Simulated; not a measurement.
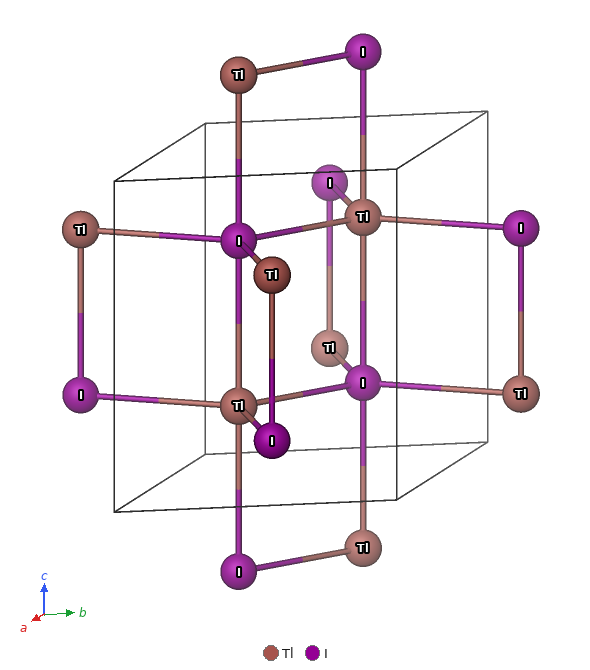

A ball-and-stick rendering, viewed slightly off an axis. Lines trace the edges of the conventional unit cell. Outside the box, the atoms bonded to those within are drawn.

TlI, space group P6_3/mmc (No. 194), a = 5.987 Å, b = 5.987 Å, c = 7.031 Å, α = 90.00°, β = 90.00°, γ = 120.00°. The initial geometry was a structure type filled with these elements by a generator (whether the compound takes this form wasn't checked). Earlier steps of the study, as a rule a relaxation of our own, may have changed the cell and positions, so they can lie some per cent off the listed ones. It was run through an electronic-structure code as a DFT input.

This one geometry was computed with an electronic-structure code (DFT, plane waves, PAW) at four levels of theory: PBE with spin-orbit coupling, LDA, PBE and r2SCAN. It was relaxed beforehand with r2SCAN.

Q: Which level gives the highest pressure at this volume, and what does that say about its equilibrium volume?

A: Highest: PBE with spin-orbit coupling (0.1 GPa), PBE (0.3 GPa) and r2SCAN (0.0 GPa), which points to the largest equilibrium volume. Lowest, with the smallest volume: LDA (-1.6 GPa). Levels within 0.5 GPa of each other can't be told apart.

Q: How does the band gap change with the level of theory?

A: PBE with spin-orbit coupling: a gap of 2.12 eV, direct; LDA: a gap of 2.63 eV, direct; PBE: a gap of 2.81 eV, direct; r2SCAN: a gap of 3.22 eV, direct.

Q: Collect the results in a table.

A:
| level | cutoff (eV) | k-mesh of the run's cell | gap (eV) | pressure (GPa) |
| --- | --- | --- | --- | --- |
| PBE with spin-orbit coupling | 420 | 6×6×4 | 2.12 | 0.1 |
| LDA | 420 | 6×6×4 | 2.63 | -1.6 |
| PBE | 420 | 6×6×4 | 2.81 | 0.3 |
| r2SCAN | 500 | 6×6×4 | 3.22 | 0.0 |

Gaps are taken on the k-mesh or band path of each run.

Cost: 4 timed runs behind this (inputs of 4 atoms) took 7.3 to 55 s of wall time each, on 2 threads of Arm Neoverse V1. Of these: LDA single point, 7.3 s; PBE band structure, 12 s; r2SCAN single point, 15 s. Launch command: `dft run input.yaml --threads 2 --pin off --max-ram 2211MiB --backend cpu --events-out ev --progress --plain --runs-dir out`. The times give a sense of scale, and aren't a controlled comparison. The hosts were shared with other jobs. The program was a development build.
